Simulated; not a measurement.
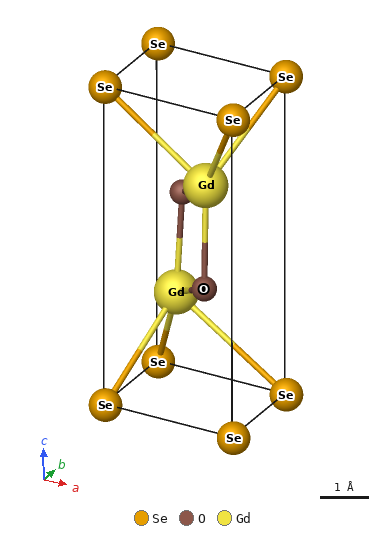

This ball-and-stick model is shown slightly off an axis. One simulation cell is framed, with atoms on its boundary repeated.

```
CELL_PARAMETERS angstrom
3.84621 0.03094 -0.00196
-1.89631 3.33707 -0.00568
-0.00347 -0.01360 6.86611
ATOMIC_POSITIONS crystal
Se 0.01333 0.99714 0.99808
O 0.33617 0.67084 0.60967
O 0.65008 0.32571 0.38501
Gd 0.28217 0.68902 0.28760
Gd 0.66559 0.31665 0.71275
```

The calculation used DFT, PAW plane waves, HSE06, with wavefunction cutoff 420 eV, a 2×2×1 k-point mesh, Fermi-Dirac smearing of 0.1 eV, collinear spins.

### What moments result, and how are they ordered?

In the lowest state found: ferromagnetic (within this cell). Site moments: 2 Gd +6.8 to +6.9 μB. The net spin moment of the whole cell is 14.0 μB, including what lies between the atoms and on sites without an arrow.

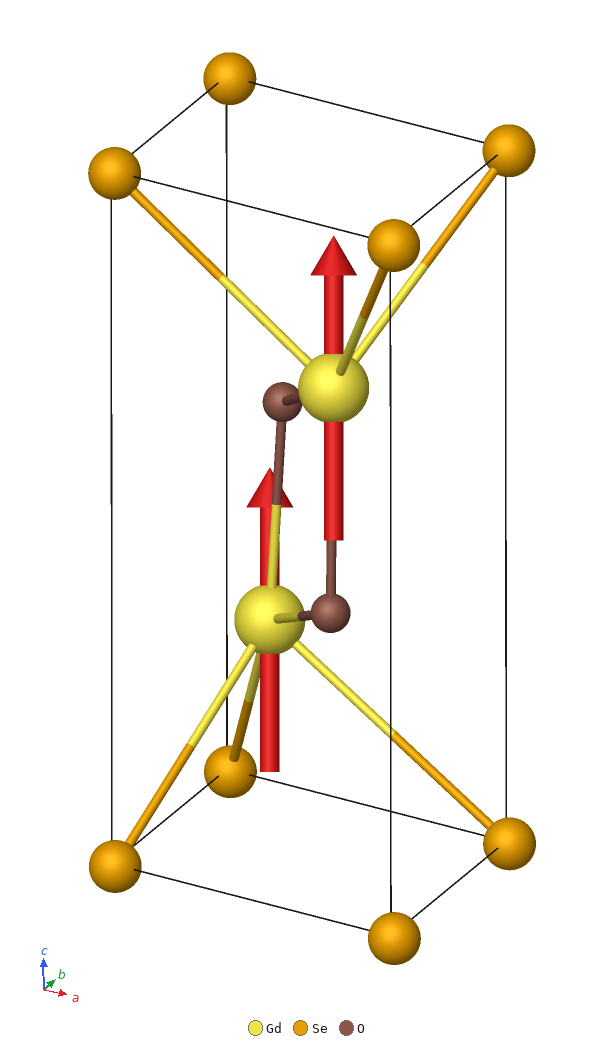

Arrows are the site magnetic moments above 0.25 μB (those induced on non-metal atoms are left out); longer means larger, and red and blue are up and down (without spin-orbit coupling the axis itself is arbitrary).

Where the cell comes from: a known structure type with the cell strained and the atoms shaken on purpose. No relaxation was applied. It was the input of a calculation with the program.

At this level of theory the cell isn't at rest (compressed, at 5 GPa and force components up to 1.4 eV/Å), so its distances can differ from those at equilibrium, the more so the softer the solid, and its magnetic state may change on relaxation.

The run behind this (5 atoms in its input) needed 26 s on 2 threads of Arm Neoverse V2. The command was `dft run input.yaml --threads 2 --pin off --max-ram 5120MiB --backend cpu --events-out ev --progress --plain --runs-dir out`. The host was shared with other jobs. The program was a development build.
